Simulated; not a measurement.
**MoSe: density, localisation and related maps**

Input

```
crystal:
  lattice:
    - [3.4404515405, 0.0, 0.0]
    - [-1.7202257703, 2.9795184346, 0.0]
    - [0.0, 0.0, 6.6353661253]
  atoms:
    - { symbol: Mo, position: [0.0, 0.0, 0.0] }
    - { symbol: Mo, position: [0.0, 0.0, 0.5] }
    - { symbol: Se, position: [0.3333333333, 0.6666666667, 0.25] }
    - { symbol: Se, position: [0.6666666667, 0.3333333333, 0.75] }
basis:
  ecutwfc: 420
kpoints:
  mp_grid: { grid: [12, 12, 6] }
hamiltonian:
  xc: pbe
scf:
  occupations: { method: gaussian, width: 0.1 }
output:
  forces: true
  stress: true
  eigenvalues: true
  write_density: true
  write_potential: true
  elf: true
  volumetric_format: npy
relax:
  adjacent_minimum: "off"
  f_tol: 0.01
  max_steps: 80
  cell: { stress_tol: 0.05 }
```

Run with:

```sh
dft run input.yaml --threads 1 --pin off --max-ram 2560MiB --backend cpu --events-out ev --progress --plain --runs-dir out
```

Below, planes, directions and counts refer to the conventional cell (a = 3.28 Å, b = 3.28 Å, c = 7.15 Å, α = 90.00°, β = 90.00°, γ = 120.00°).

The fields are those of the relaxed geometry.

Space group P6₃/mmc; started from the nickel arsenide prototype, which need not be the ambient phase; computed without spin polarisation.

Computed with DFT PBE, scalar-relativistic, plane waves, PAW.

Core electrons are frozen (PAW), and the valence fields are smoothed inside the atomic spheres.

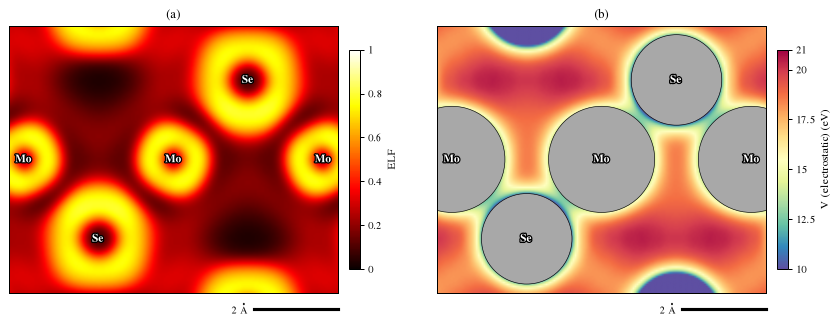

Figure 1. (a) electron localisation function; (b) electrostatic potential energy of an electron on the (110) plane of the conventional cell. Grey discs cover the atomic cores in the potential map.

**Read the bonding off the picture.**

Atoms in the plane: Mo and Se.
Mo–Se (2.61 Å): the ELF is about 0.35 at the midpoint.
The features right at Mo lie inside the PAW spheres, where the map follows smoothed inner orbitals and isn't to be read closely.
Outside the cores the potential energy rises away from the atoms and is highest about 2.1 Å from the nearest atoms; its zero is arbitrary.

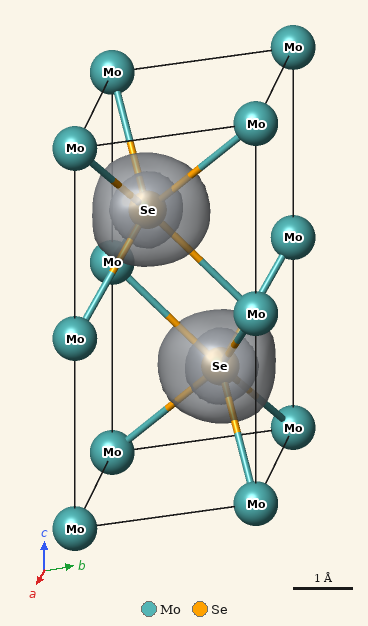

Figure 2. Isosurface of the ELF at 0.7 (grey), seen at an oblique angle. Only the valence region is drawn (cores and ρ < 0.01 e/Å³ removed). Sticks mark near contacts.

**Describe the localisation domains.**

The surface consists of two regions wrapped around Se (the valence shell of each), counted in one cell of 4 atoms. Any copies at cell faces, edges or corners count once.

**Does the calculation make it a metal, or give it a gap?**

It has no gap at the Fermi level in this calculation; for some compounds with open d or f shells that is a failure of the functional, or of the magnetic order tried, and not a property.

A run of the PBE cell relaxation behind this (4 atoms in its input) needed 2.4 min of wall time on one thread of AMD EPYC 7R43 (Zen 3), with a peak memory of 0.49 GiB. The host was shared, and the program was a development build.
